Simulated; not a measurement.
Te₂Mo (space group R-3m, No. 166). Coordinates: the input geometry of an electronic-structure calculation (not necessarily at equilibrium); the starting structure was generated, so it need not be a known form of this composition.

```cif
data_structure
_symmetry_space_group_name_H-M 'R-3m:H'
_symmetry_Int_Tables_number 166
_cell_length_a 3.5019
_cell_length_b 3.5019
_cell_length_c 21.2063
_cell_angle_alpha 90.000
_cell_angle_beta 90.000
_cell_angle_gamma 120.000
_cell_volume 225.22
loop_
_atom_site_label
_atom_site_type_symbol
_atom_site_symmetry_multiplicity
_atom_site_Wyckoff_symbol
_atom_site_fract_x
_atom_site_fract_y
_atom_site_fract_z
_atom_site_occupancy
Mo1 Mo 3 a 0.00000 0.00000 0.00000 1
Te1 Te 6 c 0.00000 0.00000 0.24656 1
```

Bonds are taken as Mo–Te below 3.1 Å; no other contact counts. Simplification: prune 0- and 1-connected atoms, fold 2-connected ones into links.

Derive the underlying net.

The result is a binodal (3,6)-connected, two-periodic (layers) net: Te is a 3-connected node; Mo is a 6-connected node, in the ratio 2:1. It is the kgd net, known from the layers of CdI2 (1T type). The layers lie parallel to (001).

| node | links | point symbol | coordination sequence |
| --- | --- | --- | --- |
| Te | 3 | 4³ | 3 12 9 24 15 36 21 48 27 60 |
| Mo | 6 | 4⁶·6⁶·8³ | 6 6 18 12 30 18 42 24 54 30 |

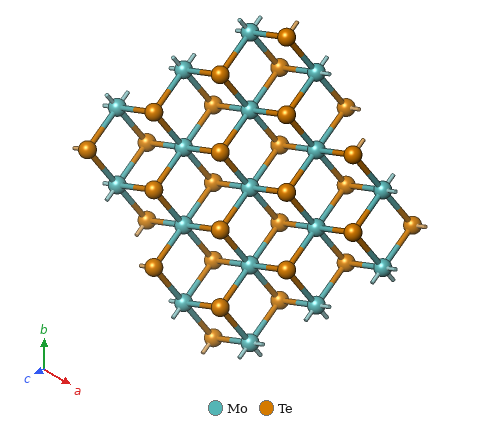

Nodes are coloured by element. One layer is drawn. Edges to nodes outside the piece are drawn as stubs.

Timing: the PBE single point behind this (3 atoms in its input) needed 1.1 s (wall time) on 4 threads of AMD EPYC 7B13 (Zen 3). The command was `dft run input.yaml --threads 4 --pin off --max-ram 3686MiB --backend cpu --events-out ev --progress --plain --runs-dir out`. The host was shared, and the program was a development build.
